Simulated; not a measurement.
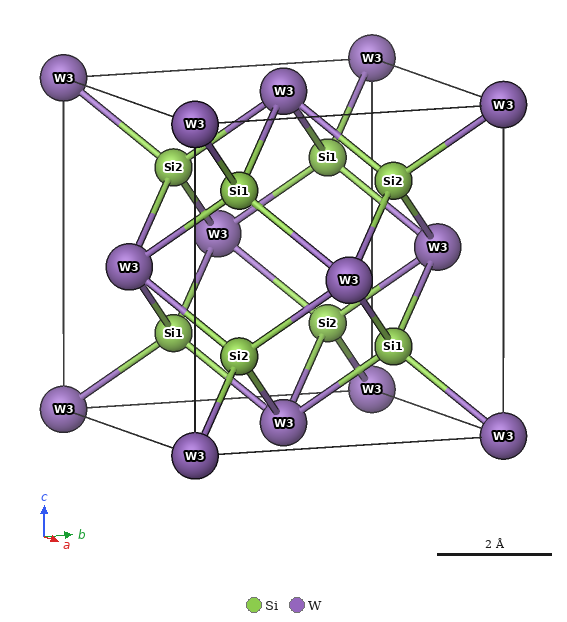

Fig. 1: The input geometry (ball-and-stick view of the cell 4 times as large as that of the calculation, set on its symmetry axes, seen slightly off an axis; atoms are numbered from 1 in the order of the input). Near neighbours in the crystal (not all of them lie inside the picture): Si has 4 W at 2.55 Å; W has 8 Si at 2.55 Å.

## WSi$_{2}$: band-structure calculation

WSi$_{2}$ (Fm-3m, 3 atoms in the cell), computed with DFT PBE, scalar-relativistic, plane waves, PAW, no spin polarisation.

The structure was made by a generator, so it may or may not be a known phase. Figures and captions count atoms from 1; the log counts them from 0 in places.

Input file:
```yaml
crystal:
  lattice:
    - [0.0, 2.9451353155, 2.9451353155]
    - [2.9451353155, 0.0, 2.9451353155]
    - [2.9451353155, 2.9451353155, 0.0]
  atoms:
    - { symbol: Si, position: [0.25, 0.25, 0.25] }
    - { symbol: Si, position: [0.75, 0.75, 0.75] }
    - { symbol: W, position: [0.0, 0.0, 0.0] }
basis:
  ecutwfc: 420
kpoints:
  mp_grid: { grid: [14, 14, 14] }
  band_path:
    path:
      - [[0.0, 0.0, 0.0], [0.5, 0.0, 0.5], [0.625, 0.25, 0.625]]
      - [[0.375, 0.375, 0.75], [0.0, 0.0, 0.0], [0.5, 0.5, 0.5], [0.5, 0.25, 0.75], [0.5, 0.0, 0.5]]
    npoints: 14
hamiltonian:
  xc: pbe
scf:
  occupations: { method: gaussian, width: 0.1 }
  n_extra_bands: 7
output:
  forces: true
  stress: true
  eigenvalues: true
  populations: true
  dos: { projected: true, de: 0.02, nscf_kmesh: { grid: [17, 17, 17] } }
  bader: true
  write_density: true
  write_potential: true
  elf: true
  volumetric_format: npy
```

Hardware: 1 thread of Intel Xeon (Granite Rapids), 64 GiB of memory available, shared host.

Run as:
```bash
dft run input.yaml --threads 1 --pin off --max-ram 2048MiB --backend cpu --events-out ev --progress --plain --runs-dir out
```

Log:
```
scf.n_extra_bands = 7 over 11 filled bands (N_el = 22.0): the run solves 18 bands
Engine: dft, x86_64-unknown-linux-gnu
Pseudopotentials: kind: paw
Pseudopotential: Si, paw, valence charge 4, recommended cutoff 420 eV (normal), Si.paw
Pseudopotential: W, paw, valence charge 14, recommended cutoff 420 eV (normal), W.paw
Functional definition: PBE
  parameter kappa = 0.804
  parameter beta = 0.06672455060314922
  exchange = pbe_x(kappa = kappa, mu = beta*pi^2/3)
  correlation = pbe_c(beta = beta)
Crystal: 3 atoms, lattice volume = 51.091 Å³
Basis set: ecut = 420 eV, 965 PW (Γ), exchange–correlation on 60×60×60 points (8 copies of the dense FFT grid, shifted against one another)
Bands: 18, of which v1, the nominal top of the filled ones, is band 11 counted from 1 (10 counted from 0)
Symmetry: 48 space group operations
Space group: Fm-3m (ITA 225), of the structure as read, at distance tolerance 3.7e-5 Å
k-points: 104 of 2744
Non-local potential: Si, projectors of the file, l = 0: 2, l = 1: 2, l = 2: 2
Non-local potential: W, projectors of the file, l = 0: 3, l = 1: 2, l = 2: 2, l = 3: 1
PAW form: soft (Blöchl's): semilocal exchange-correlation on the pseudo side does not see the compensation charge
PAW one-centre angular grid: Si, 110 points (default); XC on 64 Gauss nodes
PAW one-centre angular grid: W, 590 points (default); XC on 64 Gauss nodes
Initial density: superposition of atomic densities (neutral atoms: chi_scale 0, normalization atom), corrected by the library's trained network
Initial wavefunctions: pseudopotential atomic-orbital guess
Functional: x = pbe(κ = 0.804, μ = 0.2195149727645171), c = pbe(β = 0.06672455060314922)
SCF iter   1: F=—  HF=-11654.907593 eV  |F-HF|=—  |Δ(HF+E_count)|=         —  Δρ=9.89e-3  dr2=1.05e-1  ethr=1.77e-3  ⟨swp⟩=5.2  Hψ=10423  notcnv=0  defer=12
preconditioner: auto → Kerker (q_TF=auto, 2.371 Å⁻¹)  [metal: Δε(μ)=0.012 eV  Ē_g=8.512 eV  σ=0.100 eV  W_gap=0.07  n_scr=14 (ndim 8)  ℏωp=19.4 eV  f_vac=0.000  D(μ)=2.25/eV (n_scr^D=14)]
SCF iter   2: F=—  HF=-11654.895197 eV  |F-HF|=—  |Δ(HF+E_count)|=   1.24e-2  Δρ=5.79e-3  dr2=3.57e-2  ethr=4.77e-4  ⟨swp⟩=1.0  Hψ=2704  notcnv=0  defer=27
SCF iter   3: F=—  HF=-11654.888544 eV  |F-HF|=—  |Δ(HF+E_count)|=   6.65e-3  Δρ=6.26e-4  dr2=3.11e-4  ethr=1.62e-4  ⟨swp⟩=2.1  Hψ=2063  notcnv=0  defer=27
SCF iter   4: F=—  HF=-11654.888526 eV  |F-HF|=—  |Δ(HF+E_count)|=   1.77e-5  Δρ=1.82e-4  dr2=2.75e-5  ethr=1.41e-6  ⟨swp⟩=2.2  Hψ=2412  notcnv=0  defer=27
SCF iter   5: F=—  HF=-11654.888530 eV  |F-HF|=—  |Δ(HF+E_count)|=   3.08e-6  Δρ=5.24e-5  dr2=2.35e-6  ethr=1.25e-7  ⟨swp⟩=2.4  Hψ=2412  notcnv=0  defer=28
SCF iter   6: F=—  HF=-11654.888531 eV  |F-HF|=—  |Δ(HF+E_count)|=   1.63e-6  Δρ=1.37e-5  dr2=1.00e-7  ethr=1.07e-8  ⟨swp⟩=2.0  Hψ=2392  notcnv=0  defer=28
SCF iter   7: F=-11654.888531 eV  HF=-11654.888531 eV  |F-HF|=6.42e-9  |Δ(HF+E_count)|=   1.99e-7  Δρ=2.07e-6  dr2=1.41e-9  ethr=4.55e-10  ⟨swp⟩=13.9  Hψ=12963  notcnv=0
SCF 1 converged in 7 iterations: F = -11654.888531 eV  dr2 = 1.41e-9
  greatest PAW one-centre occupation: 1.000 electrons in one spin orbital (limit 2), on the W atom at site 2 (counted from 0), in its partial waves of l = 0
```

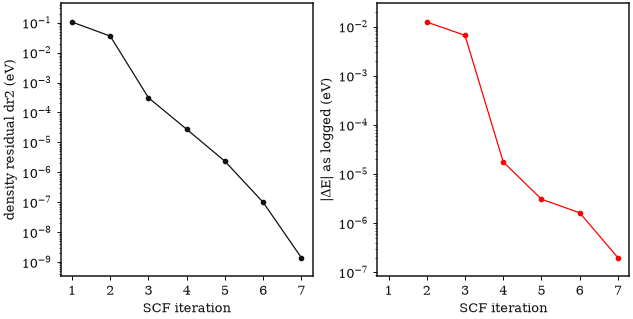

Fig. 2: Convergence of the self-consistent field: density residual dr2 and size of the energy change against the SCF iteration. The residual falls at every step.

```
NSCF: frozen V_eff on 86 k-points
NSCF: frozen V_eff on 165 k-points
SCF converged after 7 iterations
Free energy (F): -11654.888531 eV
Harris-Foulkes:  -11654.888531 eV  (|F-HF|=6.42e-9)
Internal energy: -11654.876436 eV  (E = F + TS)
E sigma→0 (E₀):  -11654.882483 eV
Entropy (-TS):   -0.012096 eV (-4.032 meV/atom)
Fermi energy:    12.235572 eV
--- Per-component energies (eV) ---
  E_band       = -163.227948
  E_kinetic    = 533.821582
  E_local      = -1185.112174  (includes V_loc(G=0)·N_el)
  E_nonlocal   = 53.273809
  E_hartree    = 448.993630
  E_xc         = -377.673743
  E_vxc        = -332.910143  (∫ρ·V_xc dr)
  E_paw        = -9588.229351  (= ΣΔE_a)
  E_vpaw       = -130.288505  (= ΣTr[D̂ρ^β])
  E_aug_tail   = -0.000055  (compensation charges beyond the density's cutoff)
  E_ewald      = -1539.950134
  E_smearing   = -0.012096  (= −TS)
  E_closure    = -0.000000  (closes the sum)
  Σ components = -11654.888531   (vs F -11654.888531, Δ=0.00e0)
--- Forces (eV/Å), atoms counted from 1 ---
  atom   1  Si    -0.00000000     0.00000000     0.00000000
  atom   2  Si     0.00000000    -0.00000000     0.00000000
  atom   3  W     -0.00000000     0.00000000     0.00000000
  max |Σ_I F_I| component: 1.85e-17 eV/Å
--- Stress (GPa, compression-positive) ---
       -0.001421      -0.000000       0.000000
        0.000000      -0.001421       0.000000
       -0.000000      -0.000000      -0.001421
  P = ⅓ Tr σ = -0.0014 GPa (-0.014 kbar)
--- Band table (eV; the first three rows and the last of 104) ---
  k-point 0: bands = ["-61.0542", "-25.4151", "-25.4151", "-25.4151", "0.3217", "7.7968", "7.7968", "7.7968", "9.8715", "11.3197", "11.3197", "15.9815", "15.9815", "15.9815", "16.5914", "16.5914", "16.5914", "19.3998"]
  k-point 1: bands = ["-61.0542", "-25.4164", "-25.4153", "-25.4153", "0.3935", "7.4654", "7.8367", "7.8367", "10.2745", "11.2494", "11.2494", "15.6996", "16.0184", "16.0184", "16.0805", "16.5405", "16.5405", "19.5017"]
  k-point 2: bands = ["-61.0542", "-25.4202", "-25.4159", "-25.4159", "0.6058", "6.8256", "7.9489", "7.9489", "11.0872", "11.0872", "11.1057", "14.4992", "15.6845", "15.6845", "15.7693", "16.8478", "16.8478", "19.7582"]
  k-point 103: bands = ["-61.0538", "-25.4352", "-25.4315", "-25.4251", "4.2378", "4.4240", "6.4342", "7.2477", "10.1898", "10.6161", "11.2075", "12.1966", "13.5631", "17.2501", "17.4564", "18.3605", "18.9022", "19.6741"]
--- Löwdin populations: 3 sites ---
  site symbol       q [e]
     0     Si      3.8856
     1     Si      3.8856
     2      W     14.0203
  spilling = 0.009483 (of n_electrons = 22.000000)
--- Bader charges: 3 sites ---
  site symbol  charge [e]  shift [e]
     0     Si      0.1155     0.0020
     1     Si      0.1155     0.0020
     2      W     -0.2310     0.0041
  estimated error of the sums over rays = 2.8e-4 e
```

File bader_charges.tsv:
```
# site	symbol	x_ang	y_ang	z_ang	partial_charge_e	electrons	volume_ang3	relative_density_drop	shared_charge_e	partial_wave_shift_e
# quadrature_error_electrons = 2.8e-4
0	Si	1.4726	1.4726	1.4726	0.11547	13.88453	15.94	-	0.11547	0.00204
1	Si	4.4177	4.4177	4.4177	0.11550	13.88450	15.94	-	0.11550	0.00204
2	W	0.0000	0.0000	0.0000	-0.23097	74.23097	19.21	-	-0.23097	0.00407
```

File populations.tsv:
```
# site	symbol	l	j	q
# orbitals = lowdin
# n_electrons = 22.000000
# spilling = 0.009483
0	Si	0_3S	-	1.293715
0	Si	1_3P	-	2.591847
1	Si	0_3S	-	1.293715
1	Si	1_3P	-	2.591847
2	W	0_5S	-	1.939058
2	W	0_6S	-	0.673868
2	W	1_5P	-	5.968028
2	W	2_5D	-	5.439303
```

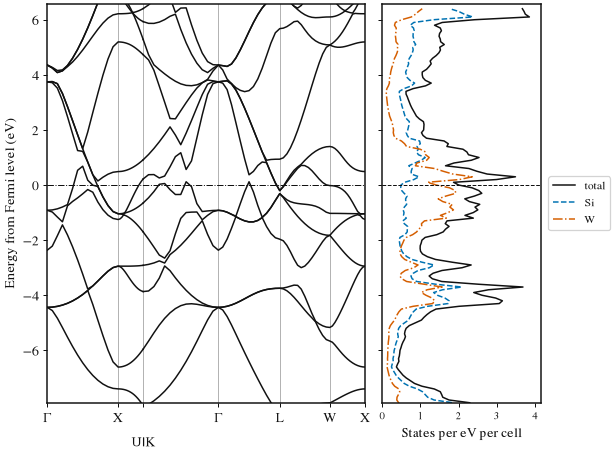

Fig. 3: Band structure along Γ–X–U|K–Γ–L–W–X and density of states (projected on Löwdin-orthogonalised atomic shells), with energies from the Fermi level. Bands cross the Fermi level: a metal at this level of theory.

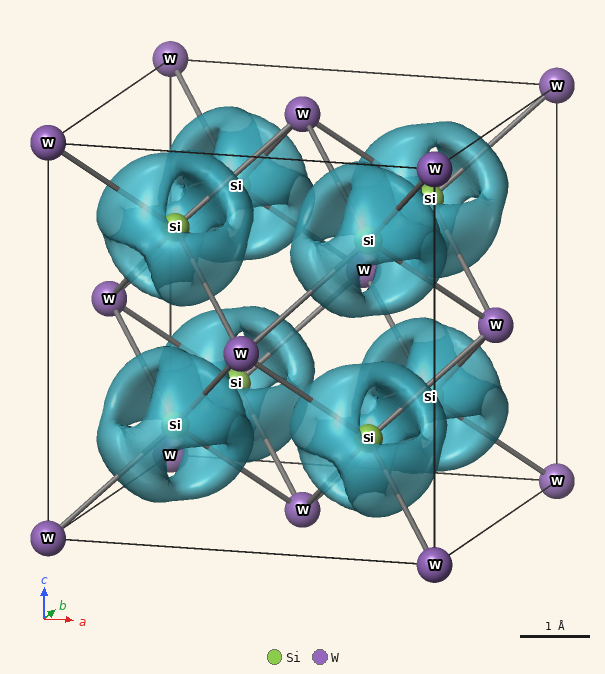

Fig. 4: Isosurface of the electron localisation function at 0.65 (cyan), seen slightly off an axis. Core shells and regions of very low density are left out. Sticks mark near contacts. The outline is the cell set on symmetry axes. Profiles from the grid: Si–W (2.55 Å): the ELF is about 0.50 at the midpoint. In a PAW calculation such maps are meaningful between the atoms, not at the nuclei.

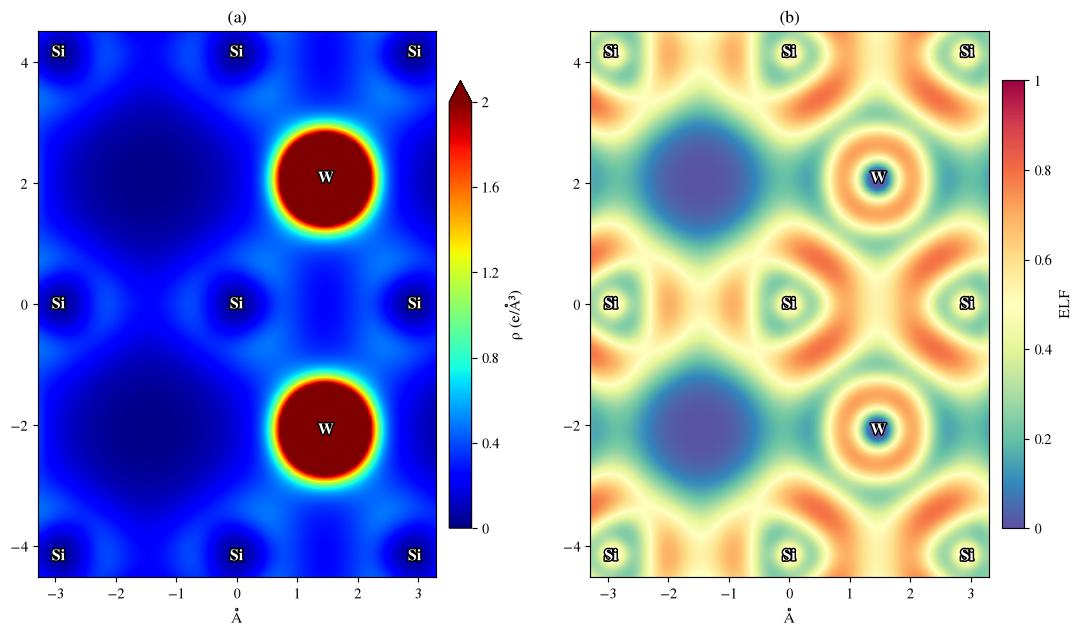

Fig. 5: (a) valence pseudo-density; (b) electron localisation function on the (110) plane of the conventional cell. The section cuts through Si and W sites. Si–W (2.55 Å): the density is about 0.47 e/Å³ at the midpoint; the ELF is about 0.50 at the midpoint. Away from the nuclei the density in this plane falls to 0.02 e/Å³ at its lowest. The strong features right at W lie inside the PAW spheres (semicore, d or f shells) and say nothing about bonding.

Summary:

- outcome: converged
- space group (tolerance 0.01 Å): Fm-3m (225)
- electrons treated: 22
- free energy: −11654.8885 eV
- Fermi energy: 12.236 eV
- gap on the k-point mesh: none (metallic)
- pressure: 0.00 GPa
- largest force (length of the vector): under 0.001 eV/Å
- wall time: 29 s
- peak memory: 0.43 GiB

Spin–orbit coupling is left out, which matters for W.
